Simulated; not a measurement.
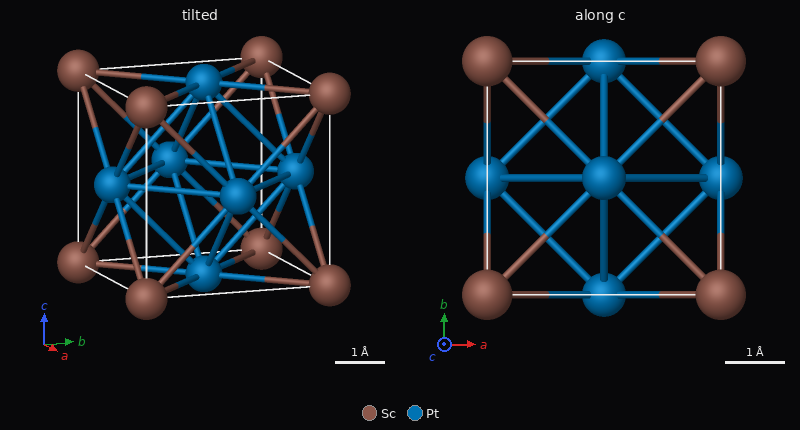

We look at a ball-and-stick model of the crystal slightly off an axis and along the c axis. One conventional unit cell is outlined, and atoms on its boundary appear in each equivalent place.

ScPt₃, Cu₃Au (L1₂) type, space group Pm-3m (No. 221), a = 4.006 Å, b = 4.006 Å, c = 4.006 Å, α = 90.00°, β = 90.00°, γ = 90.00°. It goes back to a structure type known for this compound. The cell was then set to another volume. A calculation with the program used it as input.

This one geometry was computed with an electronic-structure code (DFT, plane waves, PAW) at five levels of theory: PBE, PBEsol, PBE with spin-orbit coupling, r2SCAN and LDA.

**Which level gives the highest pressure at this volume, and what does that say about its equilibrium volume?**

Highest: PBE (0.0 GPa), which points to the largest equilibrium volume. Lowest, with the smallest volume: LDA (-13.2 GPa). Levels within 0.5 GPa of each other can't be told apart.

**How does the band gap change with the level of theory?**

All levels give a metal.

**Collect the results in a table.**

| level | cutoff (eV) | k-mesh of the run's cell | gap (eV) | pressure (GPa) |
| --- | --- | --- | --- | --- |
| PBE | 420 | 8×8×8 | metal | 0.0 |
| PBEsol | 420 | 8×8×8 | metal | -8.4 |
| PBE with spin-orbit coupling | 420 | 8×8×8 | metal | -0.6 |
| r2SCAN | 500 | 8×8×8 | metal | -4.2 |
| LDA | 420 | 8×8×8 | metal | -13.2 |

Gaps are taken on the k-mesh, the band path or extra points of each run.

Wall time of the runs with 4 atoms in the input: PBE single point, 2.1 s; LDA single point, 3 s; PBEsol single point, 3 s; r2SCAN single point, 7.2 s; PBE single point with spin-orbit coupling, 30 s. They ran on 2 threads of Arm Neoverse V1. Each time covers all that its run computed. The hosts were shared, so the times are rough. The program was a development build.
